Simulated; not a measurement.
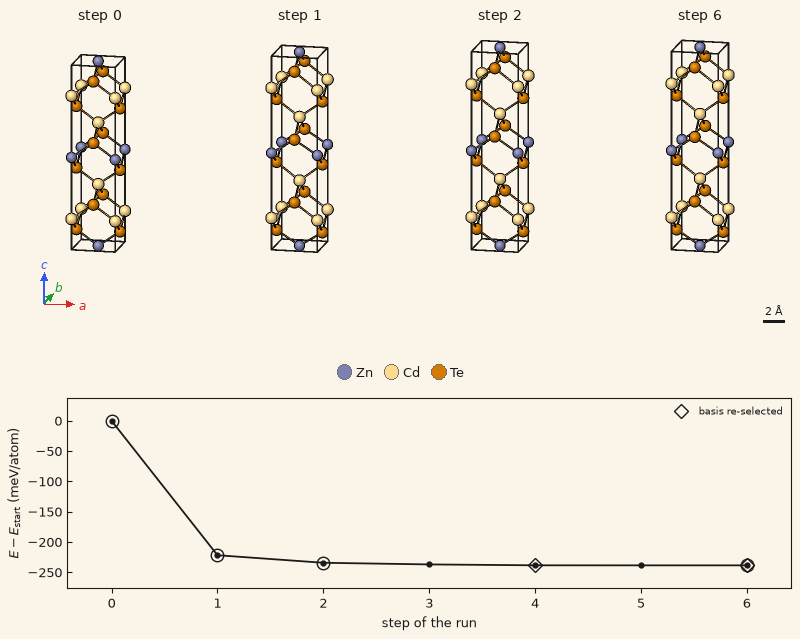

Frames of a relaxation of solid ZnCd2Te3 (a generated structure, set up in I-4m2) (coarse preliminary run), marked on the history of the run. The picture is a ball-and-stick view of the conventional cell (2 times the calculation's cell), seen slightly off an axis. Lengths and directions refer to the drawn axes.

Computed with DFT PBE, scalar-relativistic, plane waves, PAW.

Input file:
```yaml
crystal:
  lattice:
    - [-2.14017322, 2.14017322, 9.07998599]
    - [2.14017322, -2.14017322, 9.07998599]
    - [2.14017322, 2.14017322, -9.07998599]
  atoms:
    - { symbol: Zn, position: [0.5, 0.5, 0.0] }
    - { symbol: Cd, position: [0.83333333, 0.83333333, 0.0] }
    - { symbol: Cd, position: [0.16666667, 0.16666667, 0.0] }
    - { symbol: Te, position: [0.58333333, 0.08333333, 0.5] }
    - { symbol: Te, position: [0.25, 0.75, 0.5] }
    - { symbol: Te, position: [0.91666667, 0.41666667, 0.5] }
basis:
  ecutwfc: 420
kpoints:
  mp_grid: { grid: [6, 6, 6] }
hamiltonian:
  xc: pbe
scf:
  occupations: { method: gaussian, width: 0.1 }
  lower_state_search: "off"
output:
  forces: true
  stress: true
  eigenvalues: true
relax:
  adjacent_minimum: "off"
  f_tol: 0.04
  max_steps: 70
  cell: { stress_tol: 0.4 }
```

Run as
```bash
dft run input.yaml --threads 1 --pin off --max-ram 2560MiB --backend cpu --events-out ev --progress --plain --runs-dir out
```

Question: Describe the path.

Answer: The largest moves relative to the cell, 0.17 Å, are those of Te4 and Te6. Te6 goes along +c. Largest moves by element: Te 0.17 Å, Cd 0.08 Å. Zn stays in place. Cell: a = b 4.280 → 4.562 Å (+6.6 %), c 18.160 → 19.504 Å (+7.4 %). Volume +22.0 %. Near-neighbour distances that change, for instance: Cd2–Te5 2.621 → 2.847 Å, Zn1–Te4 2.621 → 2.708 Å. Among the angles between lasting bonds that change: Zn1–Te4–Zn1 109.5° → 114.8°, Te4–Zn1–Te4 109.5° → 114.8°, Te4–Cd3–Te4 109.5° → 106.2°. The space group stays I-4m2 (No. 119). After 4 accepted moves (6 points after the start) the energy has fallen by 238 meV per atom. The largest force component goes from 1.6 to 0.00036 eV/Å. The pressure goes from 12.88 to 0.08 GPa. The SCF was repeated twice at an unchanged geometry on a basis and grid sized afresh for the cell, which shifted the energy by 1.5 meV per atom at most. Cost: 6.9 min on 1 thread of Intel(R) Xeon(R) Processor @ 2.50GHz (Skylake/Cascade Lake), with other jobs on the host, peak memory 0.61 GiB. From step 0 to 1: Te atoms move most (0.17 Å), volume +15.3 %, energy −222 meV per atom. From step 1 to 2: Te atoms move most (0.06 Å), volume +5.5 %, energy −12.5 meV per atom. From step 2 to 6: Te atoms move most (0.05 Å), volume +0.3 %, energy −4.2 meV per atom.
